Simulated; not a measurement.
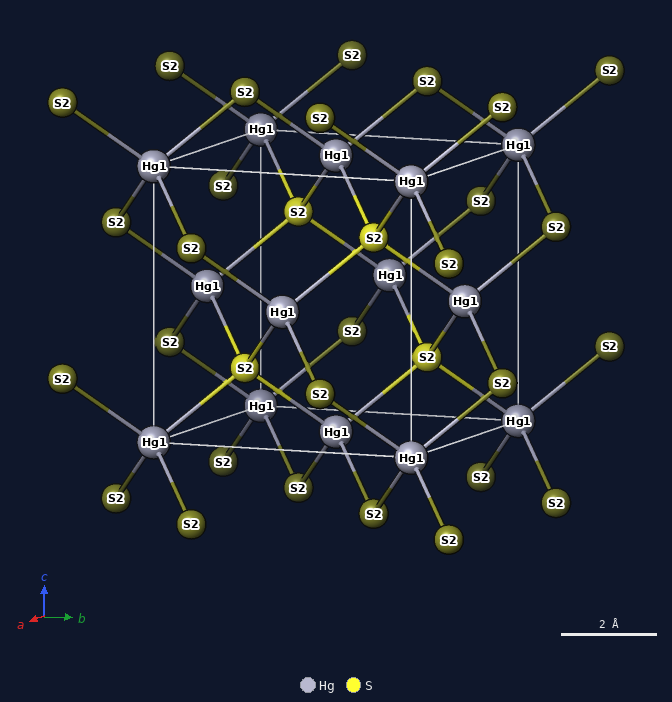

**Figure 1.** The input geometry (ball-and-stick view of the cell 4 times as large as that of the calculation, set on its symmetry axes, seen slightly off an axis; neighbours outside the cell are drawn fainter; atoms are numbered from 1 in the order of the input).

# Single-point calculation, with input and output: HgS

HgS (2 atoms in the cell), set up with DFT, PBE, plane waves, PAW, PAW set soft_1.

The structure was built on a prototype by a generator. The geometry comes from this level: r2SCAN.

**Input**
```yaml
crystal:
  lattice:
    - [0.0, 2.9654361827, 2.9654361827]
    - [2.9654361827, 0.0, 2.9654361827]
    - [2.9654361827, 2.9654361827, 0.0]
  atoms:
    - { symbol: Hg, position: [0.0, 0.0, 0.0] }
    - { symbol: S, position: [0.25, 0.25, 0.25] }
kpoints:
  mp_grid: { grid: [6, 6, 6] }
hamiltonian:
  xc: pbe
  pseudopotentials: { paw: { folder: soft_1 } }
scf:
  occupations: { method: fermi_dirac, width: 0.02 }
  n_extra_bands: 4
  mixing: { beta: 1.9 }
  max_iter: 89
output:
  forces: true
  stress: true
  eigenvalues: true
```

Machine: 4 threads of Arm Neoverse N1, 54 GiB of memory available, shared host.

Launch command:
```bash
dft run input.yaml --threads 4 --pin off --max-ram 3686MiB --backend cpu --events-out ev --progress --plain --runs-dir out
```

**The program's output**
```
Error: invalid value for `scf.mixing.beta`: must be finite and in (0, 1]; got 1.9
```

**Outcome**

```json
{"quantity": "outcome", "value": "refused by the program"}
{"quantity": "space group (tolerance 0.01 Å)", "value": "F-43m (216)"}
```

**What went wrong**

Some settings of this run were drawn to be unusual or wrong. The program refused the input: “invalid value for `scf.mixing.beta`: must be finite and in (0, 1]; got 1.9”

The run behind this (2 atoms in its input) lasted 0.04 s of wall time on 4 threads of Arm Neoverse N1. The machine was shared, and the program was a development build.
